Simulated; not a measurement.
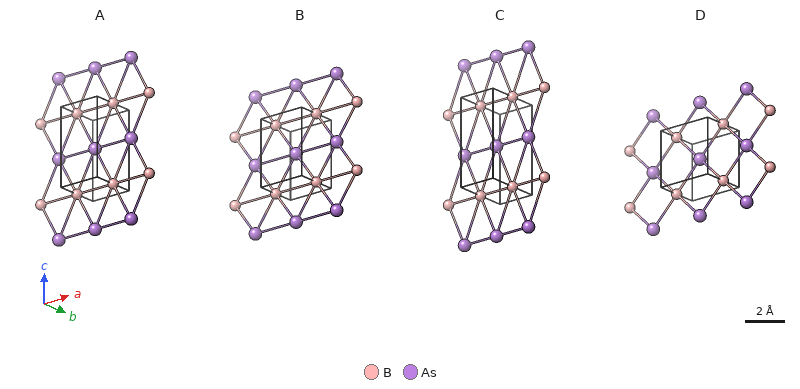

4 geometries from one relaxation of solid BAs (a generated structure, set up in Pmmm), in shuffled order. Style: ball-and-stick. Shown: the cell of the calculation, from a free direction.

The run lets cell and atoms move.

Computed with Kohn-Sham DFT of a periodic cell, PBEsol with D4, built-in PAW. Settings: plane-wave cutoff 420 eV; k-point mesh 12 × 8 × 6; occupations fermi-dirac; smearing width 0.05 eV; no spin polarisation; cell and atoms relaxed; force threshold 0.01 eV/Å; at most 40 steps.

### Order the frames from highest to lowest energy.

C, A, B, D. They are steps 0, 4, 10, 23, at +1202 meV per atom, +563 meV per atom, +300 meV per atom relative to the last. The atoms keep their places relative to the cell (all moves are under 0.005 Å). Cell: a 2.128 → 3.107 Å (+46.0 %), b 3.174 → 2.544 Å (−19.8 %), c 4.951 → 3.121 Å (−37.0 %). Volume −26.2 %. Some distances before and after: As–As 4.951 → 3.121 Å, B–B 2.128 → 3.107 Å, As–As 2.128 → 3.107 Å, As–As 3.174 → 2.544 Å. The space group stays Pmmm (No. 47). Over 20 accepted moves (23 points after the start) the energy falls by 1202 meV per atom. All forces vanish by symmetry, so only the cell relaxes. Pressure: 0.68 GPa at the start and 0.02 GPa at the end. The line search rejected the trial step at point 14 of the run, counted from 0. The SCF was repeated twice at an unchanged geometry on a basis and grid sized afresh for the cell, which shifted the energy by 83.8 meV per atom at most. Cost: 48 s on 2 threads of Arm Neoverse V2 (shared host), peak memory 0.36 GiB.
